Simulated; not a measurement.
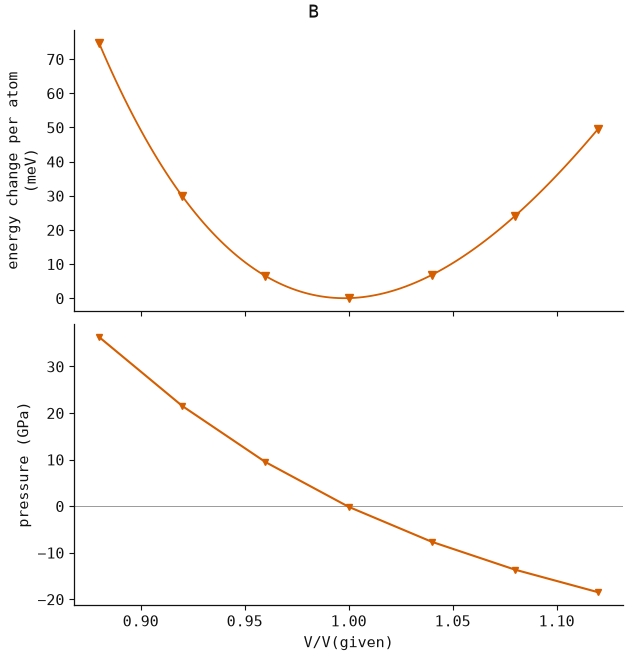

The plot gives the computed energy change per atom and pressure against V/V(given) for B, space group Im-3m (No. 229).

Structure:
```xyz
1
Lattice="-1.1607 1.1607 1.1607 1.1607 -1.1607 1.1607 1.1607 1.1607 -1.1607" Properties=species:S:1:pos:R:3 pbc="T T T"
B     0.0000    0.0000    0.0000
```

Method: plane-wave DFT, scalar-relativistic PAW made under PBE with cores redone for the functional, no dispersion; the given relaxed cell is scaled uniformly, energy at zero smearing counts from the unscaled cell, pressure at the given Fermi-Dirac smearing is positive in compression. Level: RPBE, no spin polarisation.

- wave cutoff: 420 eV
- smearing width: 0.1 eV
- k mesh: 31×31×31

V(given) is 6.26 Å³/atom.

> How stiff is the solid, and where is its volume at rest?

A third-order Birch–Murnaghan fit gives V0 = 6.24 Å³/atom, B0 = 214 GPa and B′ = 4.9.

> How does the pressure vary with V/V(given)?

It falls from 36.33 GPa at V/V(given) 0.88 to −18.49 GPa at 1.12, and changes sign near 1.00.

Time and hardware: 7 timed runs behind this (RPBE equation of state) needed 1.6 to 1.7 s of wall time each (median 1.6 s), on 2 threads (processor not recorded). The program was a development build.
